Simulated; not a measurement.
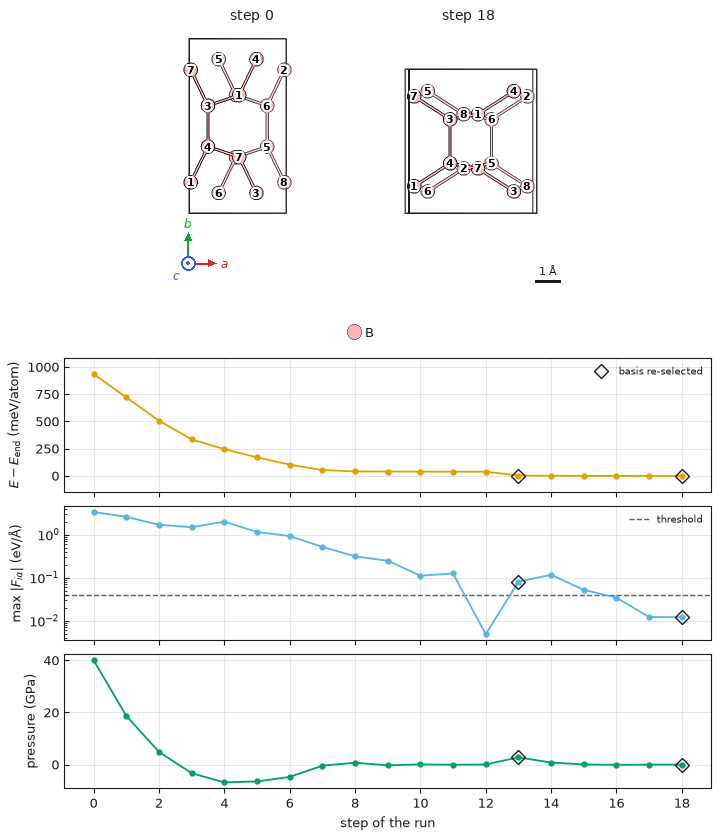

First and last geometry of a relaxation of a crystal of B (a generated structure, set up in C2/m) (coarse preliminary run), with the history of the run. The picture is a ball-and-stick view of the conventional cell (2 times the calculation's cell), seen along the c axis. Lengths and directions refer to the drawn axes.

Computed with an electronic-structure code, DFT PBE, scalar-relativistic, plane waves, PAW.

The input:
```yaml
crystal:
  lattice:
    - [2.19361877, -3.53980292, 0.0]
    - [2.19361877, 3.53980292, 0.0]
    - [-1.76826561, 0.0, 3.56563151]
  atoms:
    - { symbol: B, position: [0.83888298, 0.193932, 0.7233505] }
    - { symbol: B, position: [0.16111702, 0.806068, 0.2766495] }
    - { symbol: B, position: [0.57767302, 0.81200898, 0.84820648] }
    - { symbol: B, position: [0.81200898, 0.57767302, 0.84820648] }
    - { symbol: B, position: [0.42232698, 0.18799102, 0.15179352] }
    - { symbol: B, position: [0.18799102, 0.42232698, 0.15179352] }
    - { symbol: B, position: [0.193932, 0.83888298, 0.7233505] }
    - { symbol: B, position: [0.806068, 0.16111702, 0.2766495] }
basis:
  ecutwfc: 420
kpoints:
  mp_grid: { grid: [6, 6, 6] }
hamiltonian:
  xc: pbe
scf:
  occupations: { method: gaussian, width: 0.1 }
  lower_state_search: "off"
output:
  forces: true
  stress: true
  eigenvalues: true
relax:
  adjacent_minimum: "off"
  f_tol: 0.04
  max_steps: 70
  cell: { stress_tol: 0.4 }
```

Command:
```bash
dft run input.yaml --threads 1 --pin off --max-ram 2560MiB --backend cpu --events-out ev --progress --plain --runs-dir out
```

### Did the run converge, and what did it change?

It converged. After 16 accepted moves (18 points after the start) the energy has fallen by 935 meV per atom. Largest force component: 3.3 eV/Å at the start, 0.012 eV/Å at the end. Pressure: 40.12 GPa at the start and 0.01 GPa at the end. The SCF was repeated twice at an unchanged geometry on a basis and grid sized afresh for the cell, which shifted the energy by 35.2 meV per atom at most. The largest moves relative to the cell, 0.71 Å, are those of B3, B4, B5 and B6. B6 goes roughly along [−3 1 −1]. The volume changes by +23.5 %, with a 4.387 → 5.554 Å (+26.6 %), b 7.080 → 5.842 Å (−17.5 %), c 3.980 → 4.468 Å (+12.3 %), β 116.4° → 109.4°. Among the contacts that change: B1–B8 2.270 → 2.971 Å, B3–B6 2.399 → 1.839 Å, B3–B5 2.171 → 1.758 Å, B1–B7 2.514 → 2.198 Å. Bond angles that change, for instance: B1–B8–B3 137.3° → 171.8°, B2–B6–B5 153.7° → 121.7°, B1–B6–B8 83.4° → 115.3°. The space group stays C2/m (No. 12).

| step | E − E(0), meV/atom | largest force component, eV/Å | pressure, GPa | volume, Å³/atom | note |
| --- | --- | --- | --- | --- | --- |
| 0 | 0.00 | 3.3438 | 40.12 | 6.922 |  |
| 1 | -214.07 | 2.5828 | 18.71 | 7.531 |  |
| 2 | -427.77 | 1.6869 | 4.89 | 7.992 |  |
| 3 | -599.56 | 1.4831 | -3.30 | 8.335 |  |
| 4 | -689.23 | 1.9893 | -6.81 | 8.692 |  |
| 5 | -764.34 | 1.1506 | -6.46 | 8.782 |  |
| 6 | -831.41 | 0.9249 | -4.72 | 8.700 |  |
| 7 | -881.16 | 0.5181 | -0.42 | 8.462 |  |
| 8 | -893.88 | 0.3124 | 0.73 | 8.432 |  |
| 9 | -894.73 | 0.2467 | -0.27 | 8.413 |  |
| 10 | -895.88 | 0.1111 | 0.08 | 8.446 |  |
| 11 | -896.15 | 0.1248 | -0.04 | 8.435 |  |
| 12 | -896.24 | 0.0049 | 0.05 | 8.435 |  |
| 13 | -931.46 | 0.0805 | 2.78 | 8.435 | same geometry, new basis |
| 14 | -934.11 | 0.1164 | 0.80 | 8.506 |  |
| 15 | -934.76 | 0.0520 | 0.06 | 8.543 |  |
| 16 | -934.84 | 0.0342 | -0.08 | 8.556 |  |
| 17 | -934.93 | 0.0122 | 0.00 | 8.547 |  |
| 18 | -935.24 | 0.0121 | 0.01 | 8.547 | same geometry, new basis |

Cost: the PBE cell relaxation behind this (8 atoms in its input) needed 1.7 min of wall time on one thread of Arm Neoverse V1, with a peak memory of 0.35 GiB. The host was shared, and the program was a development build.
